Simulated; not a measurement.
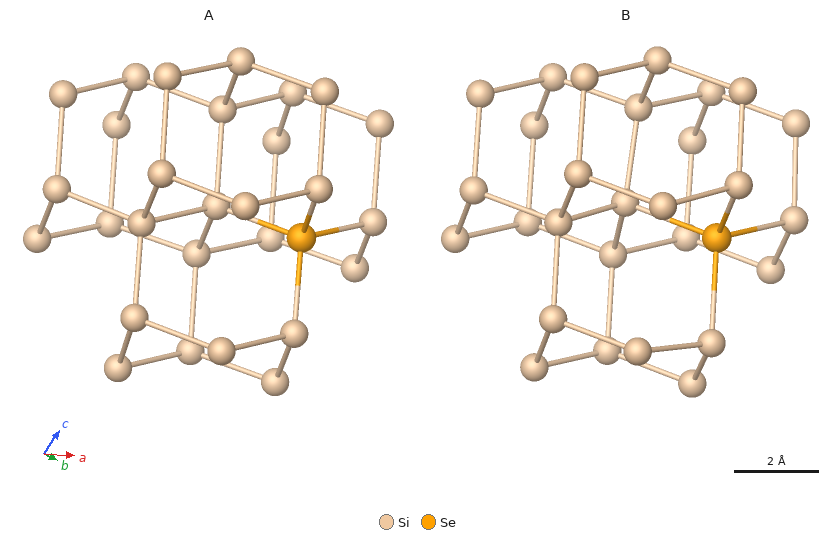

Two geometries of a defect cell of composition Si$_{127}$Se (cell charge −1), drawn at one scale. One is the start of a relaxation, the other its converged end. Style: ball-and-stick. Shown: the atoms within 5.0 Å of the atom that moves most (axes of the cell of the calculation (origin shifted)), from a free direction.

All numbers below come from DFT, PBEsol, PAW, plane waves. Settings: plane-wave cutoff 420 eV; k-point mesh 1 × 1 × 1; mesh shifted by (0.25, 0.25, 0.25); collinear spin; atoms relaxed in a fixed cell; force threshold 0.03 eV/Å; at most 80 steps.

### Which one is relaxed?

Structure B is the relaxed one. Over 4 geometry steps the energy falls by 1.756 eV per cell of the calculation. Largest force component: 1.5 eV/Å at the start, 0.029 eV/Å at the end. The largest move is that of a Si atom, 0.24 Å roughly along [−3 1 1]. By element the largest moves are Si 0.24 Å, Se 0.04 Å. The lattice vectors keep their values. Among the contacts that change: Se–Si 2.331 → 2.554 Å, Se–Si 2.318 → 2.499 Å, Si–Si 2.420 → 2.349 Å, Si–Si 2.395 → 2.332 Å. Among the angles between lasting bonds that change: Si–Si–Si 111.2° → 104.1°, Si–Si–Se 110.4° → 103.6°, Si–Si–Si 109.7° → 104.0°. The program noted that the starting moments weren't kept. Cost: 22 s on 1 × NVIDIA GB300 Max-Q with 8 threads of Arm Neoverse-V2, peak memory 2.8 GiB.

Limits of the set-up: the cell is charged, on a uniform background, and energies carry no finite-size correction.
